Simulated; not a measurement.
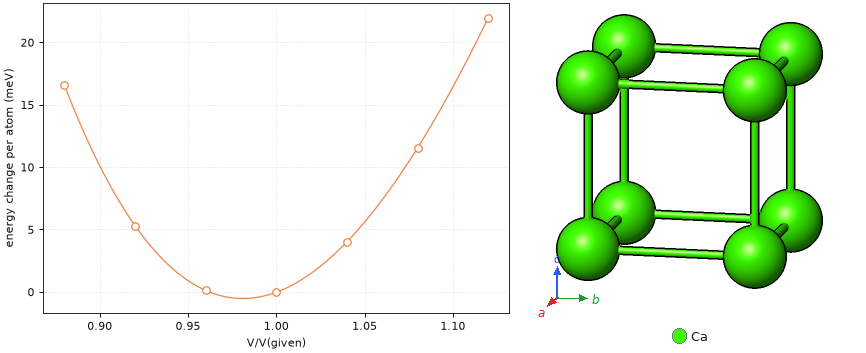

The picture above shows the energy change per atom against V/V(given) for Ca, space group Pm-3m (No. 221). The conventional cell is drawn beside the plot.

Starting cell:
```yaml
crystal:
  lattice:
    - [3.59096, 0.00000, 0.00000]
    - [0.00000, 3.59096, 0.00000]
    - [0.00000, 0.00000, 3.59096]
  atoms:
    - { symbol: Ca, position: [0.00000, 0.00000, 0.00000] }
```

How it was computed, with an electronic-structure code: plane-wave DFT, scalar-relativistic PAW made under PBE with cores redone for the functional, no dispersion; the given relaxed cell is scaled uniformly, energy at zero smearing counts from the unscaled cell, pressure at the given Fermi-Dirac smearing is positive in compression. Level: revPBE, no spin polarisation.

```json
{"setting": "wave cutoff", "value": "420 eV"}
{"setting": "smearing width", "value": "0.1 eV"}
{"setting": "k mesh", "value": "10×10×10"}
```

V(given) is 46.31 Å³/atom.

This calculation gives: equilibrium volume 45.42 Å³/atom and bulk modulus 9.7 GPa.

Now the level changes from revPBE to RPBE, each curve being scaled from that level's own relaxed cell. What happens?

The equilibrium volume rises from 45.42 to 46.13 Å³/atom (+1.6 %) and the bulk modulus hardly changes (9.7 and 9.5 GPa).

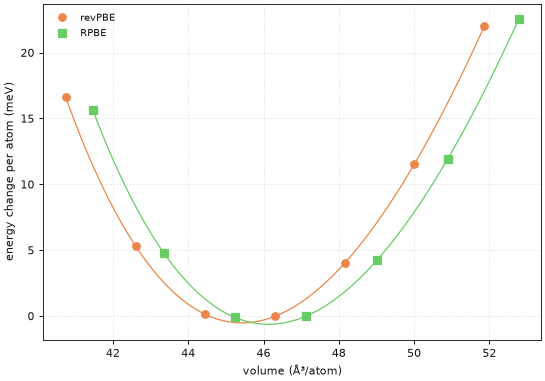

The two results together.

V0 and the bulk modulus come from third-order Birch–Murnaghan fits.

Wall time of the runs: RPBE equation of state (7 runs), 0.35 to 0.63 s each on 2 threads of Intel Xeon 6975P-C (Granite Rapids); revPBE equation of state (7 runs), 0.56 to 1.2 s each on 2 threads of Arm Neoverse V2. The times give a sense of scale, and aren't a controlled comparison. The hosts were shared, so the times are rough. The program was a development build.
